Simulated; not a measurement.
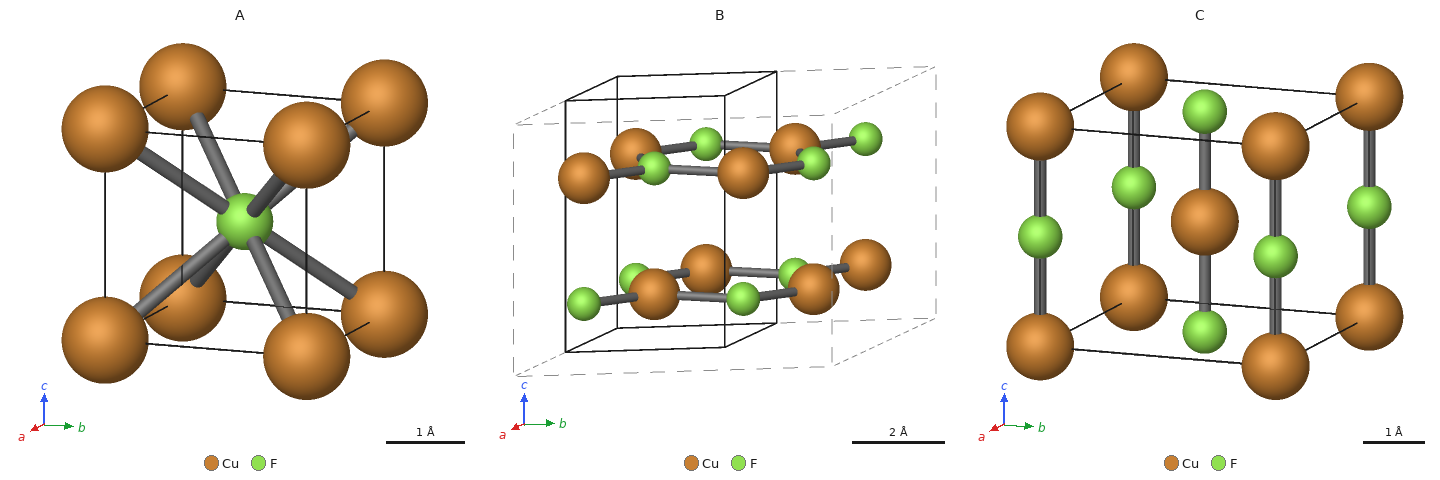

Three structures of CuF, each relaxed to rest (conventional cells in solid outline, small ones repeated, each panel with its own scale). Method: DFT PBE, scalar-relativistic, plane waves, PAW, without spin polarisation.

> What are the structures shown?

A: caesium chloride (CsCl, B2) type, Pm-3m; B: 4 atoms a cell on a primitive hexagonal lattice, P6_3/mmc; C: 4 atoms a cell on a body-centred tetragonal lattice, I4/mmm.

> Rank them by energy, lowest first.

C, then B (+81 meV/atom) and A (+163 meV/atom), energies at zero smearing.

> Collect the results in a table.

| panel | structure | E − E(lowest) (meV/atom) | volume (Å³/atom) | gap (eV) |
| --- | --- | --- | --- | --- |
| C | I4/mmm | 0 | 16.4 | 0.67 |
| B | P6_3/mmc | 81 | 15.0 | metal |
| A | Pm-3m | 163 | 10.9 | metal |

Some of these may be structure types tried for this composition rather than known phases, and the most stable form need not be among them. Gaps are taken on the k-mesh, the band path or extra points of each run.

Wall time of the runs: PBE cell relaxation (2 runs, 2 to 4 atoms), 20 to 64 s each on one thread of Arm Neoverse V2; PBE single point (2 atoms), 44 s on one thread of Arm Neoverse N1. The times give a sense of scale, and aren't a controlled comparison. The hosts were shared, so the times are rough. The program was a development build.
